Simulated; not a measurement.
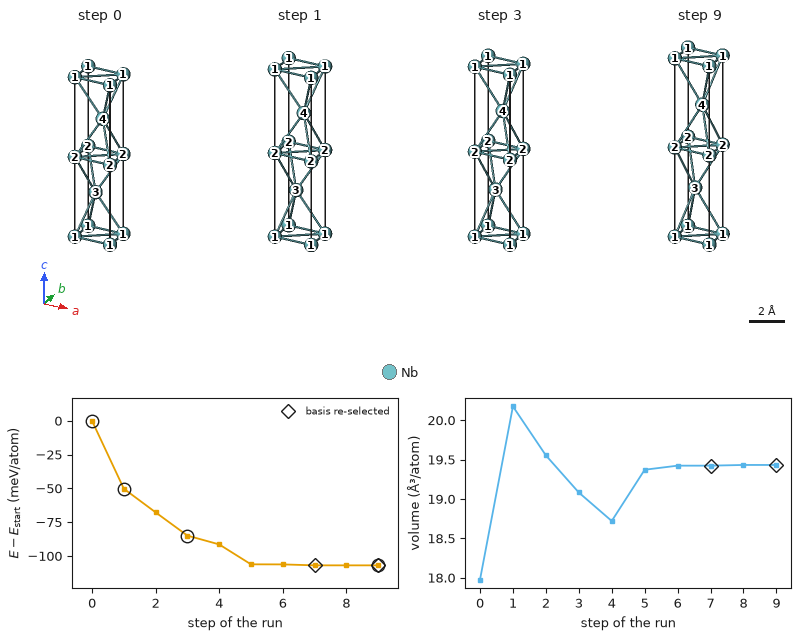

Frames of a relaxation of solid Nb (a generated structure, set up in P6_3/mmc), marked on the history of the run. The picture is a ball-and-stick view of the cell of the calculation, seen slightly off an axis.

Phase: dhcp.

All numbers below come from DFT, BLYP, plane waves (420 eV) with PAW, scalar-relativistic.

Input
```yaml
crystal:
  lattice:
    - [2.9403180252, 0.0, 0.0]
    - [-1.4701590126, 2.546390105, 0.0]
    - [0.0, 0.0, 9.6030786702]
  atoms:
    - { symbol: Nb, position: [0.0, 0.0, 0.0] }
    - { symbol: Nb, position: [0.0, 0.0, 0.5] }
    - { symbol: Nb, position: [0.3333333333, 0.6666666667, 0.25] }
    - { symbol: Nb, position: [0.6666666667, 0.3333333333, 0.75] }
hamiltonian:
  xc: blyp
  pseudopotentials:
    kind: paw
    paw:
      Nb: "pseudopotentials/Nb.paw"
basis:
  ecutwfc: 420
  fft_grid_basis: typed
kpoints:
  mp_grid: { grid: [12, 12, 4], shift: [0, 0, 0] }
magnetization:
  spin_polarized: false
scf:
  occupations: { method: fermi_dirac, width: 0.1 }
relax:
  max_steps: 60
  f_tol: 0.01
  cell: {}
```

Question: Describe the path.

Answer: No atom moves by more than 0.005 Å relative to the cell. Cell: a = b 2.940 → 2.891 Å (−1.7 %), c 9.603 → 10.738 Å (+11.8 %). Volume +8.1 %. Near-neighbour distances that change, for instance: Nb1–Nb3 2.940 → 3.161 Å, Nb1–Nb1 2.940 → 2.891 Å. The space group stays P6_3/mmc (No. 194). The energy falls by 107 meV per atom in 7 accepted moves (9 points after the start). All forces vanish by symmetry, so only the cell relaxes. Pressure: 13.60 GPa at the start and 0.00 GPa at the end. The SCF was repeated twice at an unchanged geometry on a basis and grid sized afresh for the cell, which shifted the energy by 0.7 meV per atom at most. Energy changes below include the shifts from bases selected anew. From step 0 to 1: volume +12.2 %, energy −50.2 meV per atom. From step 1 to 3: volume −5.4 %, energy −34.7 meV per atom. From step 3 to 9: volume +1.8 %, energy −22.0 meV per atom.

The BLYP relaxation behind this (4 atoms in its input) took 38 s of wall time on 2 threads of Arm Neoverse V1. The host was shared, and the program was a development build.
